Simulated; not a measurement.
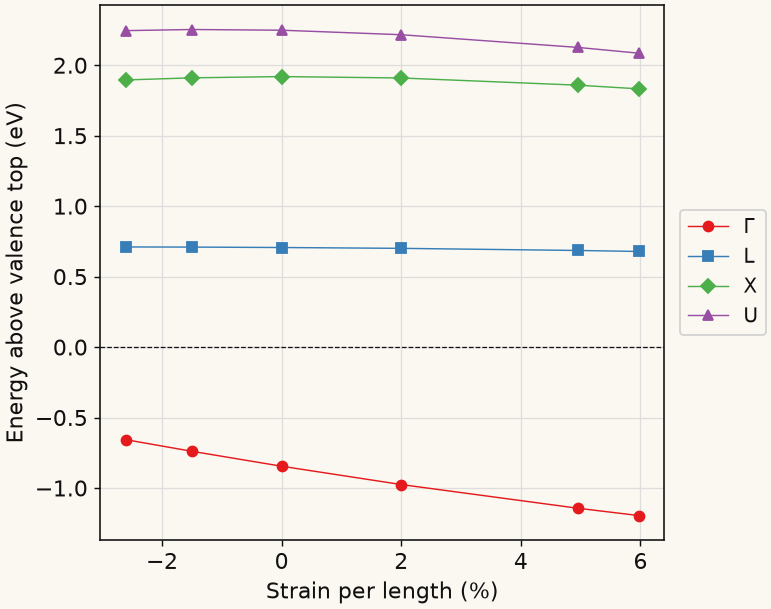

Lowest conduction level at each named k point, counted from the valence-band top at Γ. A negative value at Γ means that the s-like level, then filled, lies under the p-like triplet: the bands are inverted and there is no gap. The names follow the standardised cell of this lattice; in reduced coordinates of the cell that was run, L is (0, 0, 0.5), X is (−0.5, −0.5, 0) and U is (−0.375, −0.375, 0.25).

System: zincblende HgTe, space group F-43m (No. 216), 2 atoms in the primitive cell, relaxed with r2SCAN; unstrained, cubic a = 6.578 Å. All lengths are scaled by the strain listed; symmetry fixes the atoms. Points keep the names and reduced coordinates of the unstrained primitive cell. Level of theory: PBE, built-in PAW set, no spin polarisation, no spin-orbit coupling, 6×6×6 k mesh, 420 eV cutoff, Fermi-Dirac smearing of 0.02 eV.

### How does each level move from −2.6 % to +5.97 %?

Γ falls by 0.53 eV, L stays within 0.03 eV, X falls by 0.07 eV and U falls by 0.16 eV.

### How fast do the levels move with strain?

Straight lines through the points have slopes of −62 at Γ, −4 at L, −8 at X and −20 at U (meV for each 1 % of strain). The points bend away from straight lines by up to 0.03 eV, so these are means over the range.

### Which of these conduction levels is lowest, and does that change?

The lowest is the one at Γ, over the whole range.

The values:
| strain | Γ (eV) | L (eV) | X (eV) | U (eV) |
| --- | --- | --- | --- | --- |
| −2.6 % | −0.66 | 0.71 | 1.90 | 2.25 |
| −1.5 % | −0.74 | 0.71 | 1.91 | 2.25 |
| 0 % | −0.84 | 0.71 | 1.92 | 2.25 |
| +2 % | −0.97 | 0.70 | 1.91 | 2.22 |
| +4.95 % | −1.14 | 0.69 | 1.86 | 2.13 |
| +5.97 % | −1.19 | 0.68 | 1.83 | 2.09 |

Spin-orbit coupling is left out, which matters for Hg and Te.

Run times: 6 timed runs behind this (PBE single point; inputs of 2 atoms) took 0.56 to 7.5 s of wall time each (median 1.2 s), on 2 to 4 threads of Intel Xeon 6975P-C (Granite Rapids), where recorded. Some hosts were shared, so the times are rough. The program was a development build.
